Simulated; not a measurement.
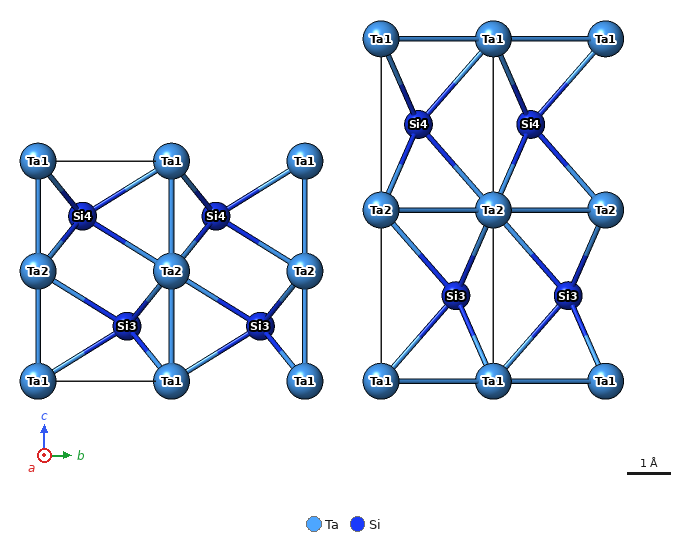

Two geometries of solid TaSi (built on the nickel arsenide_194 type) (coarse preliminary run), drawn at one scale. One is the start of a relaxation, the other its converged end. Style: ball-and-stick. Shown: the cell of the calculation, repeated 1 × 2 × 1 with one cell outlined, along the a axis.

The calculation used DFT PBE, scalar-relativistic, plane waves, PAW. Set-up: plane-wave cutoff 420 eV; k-point mesh 6 × 6 × 4; occupations gaussian; smearing width 0.1 eV; no spin polarisation; cell and atoms relaxed; force threshold 0.04 eV/Å; at most 70 steps.

Q: Which geometry has the lower energy?

A: The right one is the relaxed one. Case: nickel arsenide type (P6_3/mmc, No. 194). The atoms keep their places relative to the cell (all moves are under 0.005 Å). The volume changes by +10.2 %, with a = b 3.610 → 3.038 Å (−15.8 %), c 5.157 → 8.022 Å (+55.5 %). Near-neighbour distances that change, for instance: Ta1–Ta2 2.579 → 4.011 Å, Ta1–Ta1 3.610 → 3.038 Å, Si3–Si3 3.610 → 3.038 Å, Ta1–Si3 2.451 → 2.664 Å. Near contacts open: Ta1–Ta2 (2.58 → 4.01 Å). Among the angles between lasting bonds that change: Ta1–Si3–Ta2 63.5° → 97.7°, Ta1–Si3–Ta1 94.9° → 69.5°, Si3–Ta1–Si4 85.1° → 110.5°. The space group stays P6_3/mmc (No. 194). The energy falls by 3.648 eV per cell of the calculation in 16 accepted moves (18 points after the start). All forces vanish by symmetry, so only the cell relaxes. The pressure goes from 59.16 to 0.06 GPa. At 2 points the geometry stayed and the basis and grid were re-selected for the new cell (energy shift of 0.130 eV per cell of the calculation at most each time).

Cost: the PBE cell relaxation behind this (4 atoms in its input) needed 18 s (wall time) on one thread of Intel Xeon 6975P-C (Granite Rapids), with a peak memory of 0.41 GiB. Launch command: `dft run input.yaml --threads 1 --pin off --max-ram 2560MiB --backend cpu --events-out ev --progress --plain --runs-dir out`. The host was shared with other jobs. The program was a development build.
